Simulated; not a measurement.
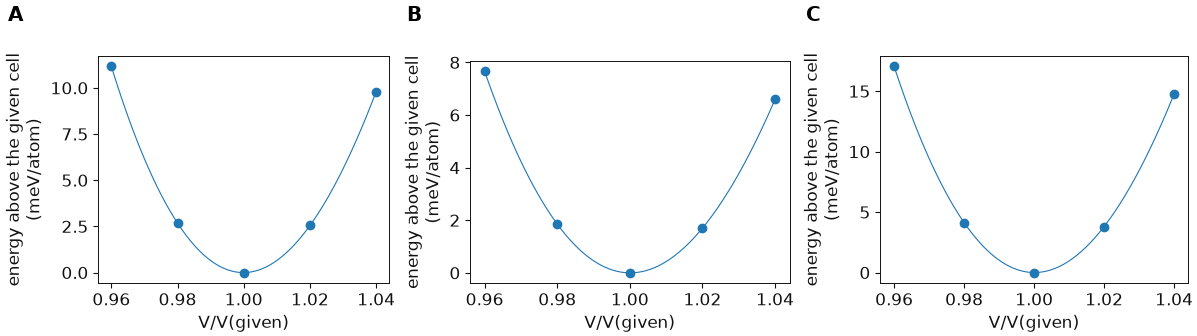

Each panel shows the energy above the given cell against V/V(given) for one of these solids: TiSb, P6_3/mmc (No. 194), 21.3 Å³/atom; YbS, P6_3/mmc (No. 194), 21.3 Å³/atom; ZrN, Fm-3m (No. 225), 11.8 Å³/atom.

Method: plane-wave density functional theory, PAW datasets, Gaussian smearing 0.05 eV: equation of state, the given cell scaled in volume with shape and atoms relaxed at each volume (as far as symmetry leaves them free); third-order Birch-Murnaghan fit. Level: PBEsol, no spin polarisation.

Q: Which panel belongs to which solid?

A: A is TiSb (energy above the given cell from 0.00 meV/atom to 11.16 meV/atom, V0 21.29 Å³/atom, B0 98.3 GPa); B is YbS (energy above the given cell from 0.00 meV/atom to 7.66 meV/atom, V0 21.26 Å³/atom, B0 66.9 GPa); C is ZrN (energy above the given cell from 0.00 meV/atom to 17.05 meV/atom, V0 11.79 Å³/atom, B0 269 GPa).

Wall time of the runs, where recorded: PBEsol single point (7 runs, 2 to 4 atoms), 1 to 21 s each; PBEsol fixed-volume relaxation (8 runs, 4 atoms), 14 to 23 s each. They ran on 4 threads (processor not recorded). Each time covers all that its run computed. The program was a development build.
